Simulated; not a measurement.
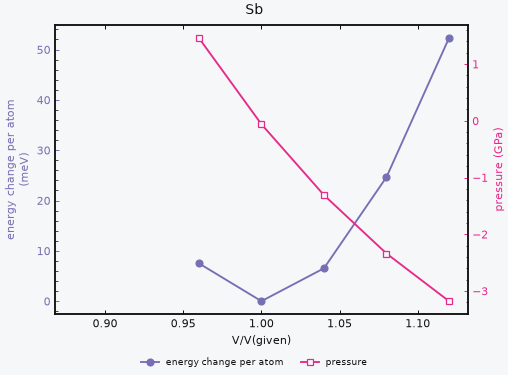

Plotted: energy change per atom and pressure against V/V(given) for Sb, space group Fd-3m (No. 227).

The given structure:
```
Sb
1.0
     0.00000    3.43989    3.43989
     3.43989    0.00000    3.43989
     3.43989    3.43989    0.00000
Sb
2
Cartesian
  0.8600 0.8600 0.8600
  6.0198 6.0198 6.0198
```

How it was computed, with an electronic-structure code: plane-wave DFT, scalar-relativistic PAW made under PBE with cores redone for the functional, no dispersion; the given relaxed cell is scaled uniformly, energy at zero smearing counts from the unscaled cell, pressure at the given Fermi-Dirac smearing is positive in compression. Level: PBEsol, no spin polarisation.

- wave cutoff: 420 eV
- smearing width: 0.1 eV
- k mesh: 9×9×9

V(given) is 40.70 Å³/atom.

The points at V/V(given) 0.88 and 0.92 are left out of the plot. What values does the calculation give there?

```csv
V/V(given),energy change per atom (meV),pressure (GPa)
0.88,77.43,5.61
0.92,32.09,3.33
```

Run times: 7 timed runs behind this (PBEsol equation of state; inputs of 2 atoms) took 1.1 to 1.9 s of wall time each (median 1.3 s), on 2 threads (processor not recorded). The program was a development build.
